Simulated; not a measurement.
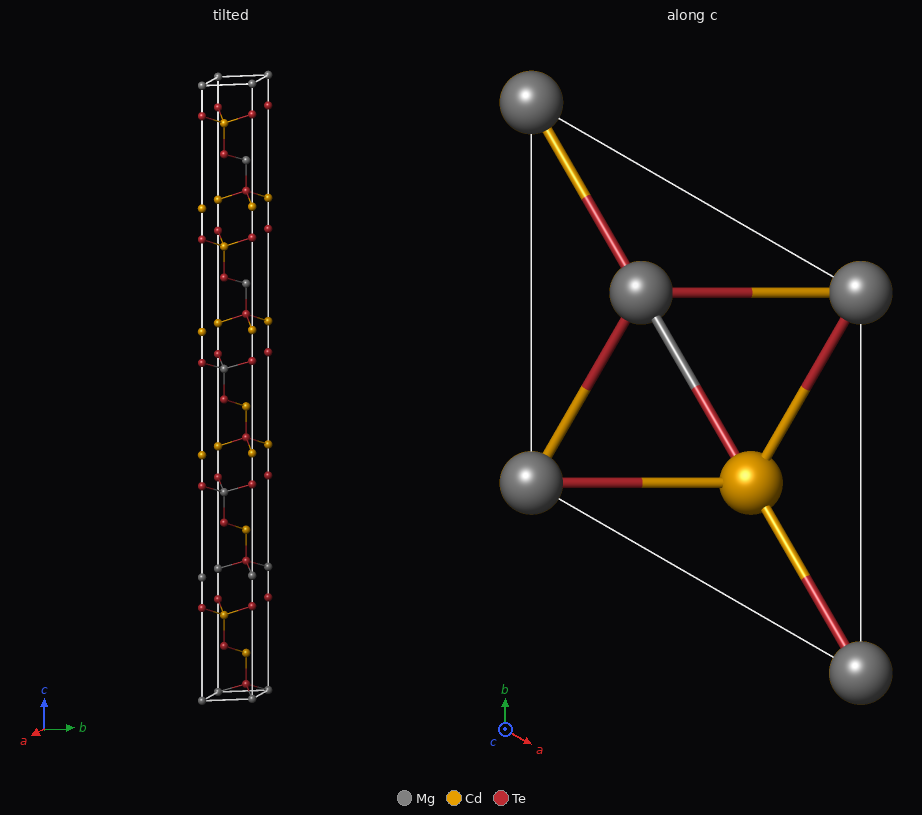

This ball-and-stick model is shown slightly off an axis and along the c axis. The edges of the conventional unit cell are marked. Cell: a = 4.65 Å, b = 4.65 Å, c = 56.82 Å, α = 90.00°, β = 90.00°, γ = 120.00°.

The initial geometry was a structure type filled with these elements by a generator (whether the compound takes this form wasn't checked). Earlier steps of the study may have refined or changed the cell and positions. It was run through an electronic-structure code as a DFT input.

> Notes on the structure:

The formula is Mg₂Cd₃Te₅. The structure has R3m (No. 160) symmetry and a rhombohedral (trigonal R) lattice. In the cell are 6 Mg, 9 Cd, 15 Te, which makes 3 formula units. Mg bonds to four Te in a tetrahedral arrangement at about 2.8 Å. Cd bonds to four Te in a tetrahedral arrangement at about 2.9 Å. By contacts within bonding range, the coordination numbers are Te 4. The bonds build a three-dimensional framework.

The calculation used an electronic-structure code, DFT r2SCAN, scalar-relativistic, plane waves, PAW, with an energy cutoff of 500 eV, k-points about 0.26 Å⁻¹ apart, Gaussian smearing of 0.02 eV, no spin polarisation.

> What is the electronic character?

A semiconductor at this level, with a gap of 1.57 eV, direct.

> Predict the Bader charges.

Mg +1.60 e; Cd +0.63 e; Te -1.36 to -0.63 e.

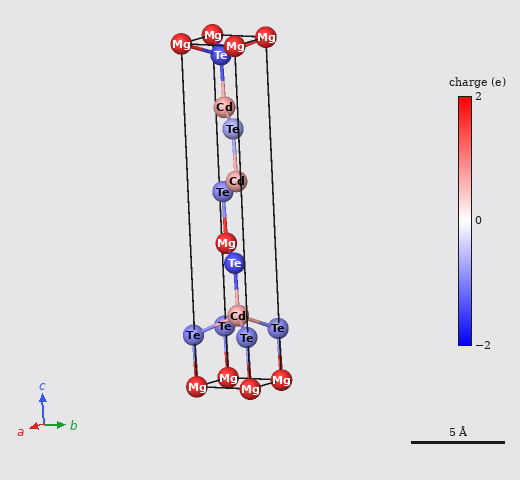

The atoms coloured by those charges. The run's cell of 10 atoms is drawn in a reduced setting, so axes and origin can differ from the first picture.

> Is this an equilibrium geometry for the method given?

No. The largest force is 0.03 eV/Å, on Te. The pressure is -0.9 GPa, so the cell would contract.

Time and hardware: the r2SCAN single point behind this (10 atoms in its input) took 6.2 min (wall time) on 4 threads of Intel Xeon Platinum 8259CL (Skylake/Cascade Lake), with a peak memory of 3.8 GiB. The command was `dft run input.yaml --threads 4 --pin off --max-ram 8192MiB --backend cpu --events-out ev --progress --plain --runs-dir out`. The host was shared, and the program was a development build.
